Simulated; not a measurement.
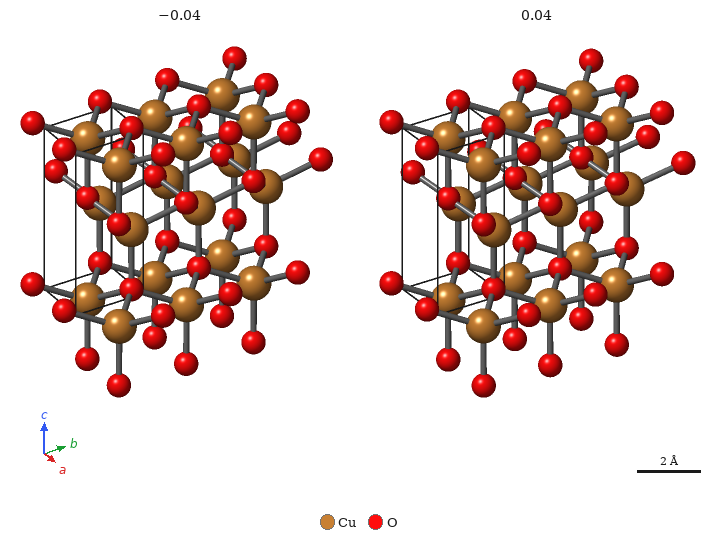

Solid CuO (a generated structure, set up in P2_1), held at several strains, with the atoms relaxed (per unit of the tabulated number the cell is strained by 0.5 along [−3 −2 0], −0.5 along [1 −3 0]). The picture shows the first and the last member. A ball-and-stick model of the cell of the calculation, repeated 2 × 3 × 1 with one cell outlined, seen slightly off an axis.

Computed with an electronic-structure code: PBE, built-in PAW. Settings: plane-wave cutoff 420 eV; k-point mesh 8 × 8 × 4; occupations fermi-dirac; smearing width 0.05 eV; no spin polarisation; atoms relaxed in a fixed cell; force threshold 0.01 eV/Å.

```
strain  energy (meV/atom)
 −0.04               1.22
 −0.02               0.29
 −0.01                  ?
     0               0.00
  0.01               0.08
  0.02               0.29
  0.04               1.22
```

Question: Estimate the missing row from the others, and compare with the calculation.

Answer: A parabola through three neighbouring rows (−0.02, 0, 0.01) gives, with Lagrange weights, (0.3333)(0.29) + (1.0000)(0.00) + (−0.3333)(0.08) = 0.07 meV/atom. The calculation gives 0.08 meV/atom. The estimate is 0.01 meV/atom too low. From the first member to the last: Cu–O 2.019 → 2.037 Å, Cu–O 2.037 → 2.019 Å.

The whole series:

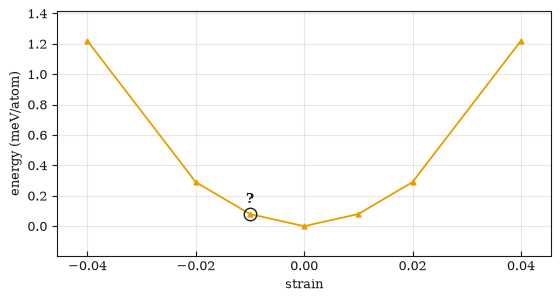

Cost: 7 timed runs behind this (PBE relaxation; inputs of 4 atoms) needed 8.3 to 23 s of wall time each (median 20 s), on 2 threads of Intel Xeon Platinum 8223CL (Skylake/Cascade Lake). Launch command: `dft run input.yaml --threads 2 --pin off --max-ram 5632MiB --backend cpu --events-out ev --progress --plain --runs-dir out`. The hosts were shared with other jobs. The program was a development build.
